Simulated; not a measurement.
```
Bi Te
1.0
     6.50239    0.00000    0.00000
     0.00000    5.81591    2.90796
     0.00000   -2.90796    5.81591
Bi Te
4 4
Direct
  0.50000 0.00000 0.00000
  0.00000 0.50000 0.00000
  0.00000 0.00000 0.50000
  0.50000 0.50000 0.50000
  0.00000 0.00000 0.00000
  0.50000 0.50000 0.00000
  0.50000 0.00000 0.50000
  0.00000 0.50000 0.50000
```

Space group Fm-3m; a generated structure, not necessarily the stable one; built by placing these elements on a known structure type; computed without spin polarisation.

Level of theory: DFT PBE, scalar-relativistic, plane waves, PAW.

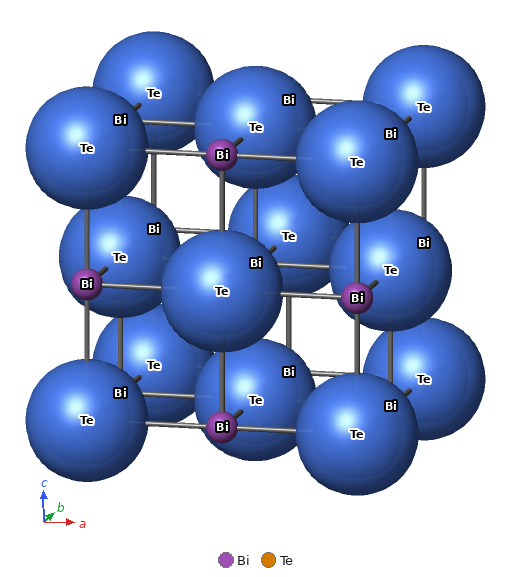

BiTe. Isosurface of the electron localisation function at 0.55 (blue), seen slightly off an axis. Only the valence region is drawn (cores and ρ < 0.01 e/Å³ removed). Sticks mark near contacts.

**Identify the bonds, lone pairs and shells in this picture.**

The surface consists of four regions wrapped around Te (the valence shell of each), counted in one cell of 8 atoms. Regions shared between cells count once. Profiles from the grid: Bi–Te (3.25 Å): the ELF peaks at about 0.60 in the valence shell of Te, 1.3 Å from its nucleus, and drops to about 0.35 between the two atoms.

A run of the PBE single point behind this (2 atoms in its input) needed 4.5 s (wall time) on 8 threads of Arm Neoverse V2, with a peak memory of 0.75 GiB. The command was `dft run input.yaml --threads 8 --pin off --max-ram 15360MiB --backend cpu --events-out ev --progress --plain --runs-dir out`. The host was shared with other jobs. The program was a development build.
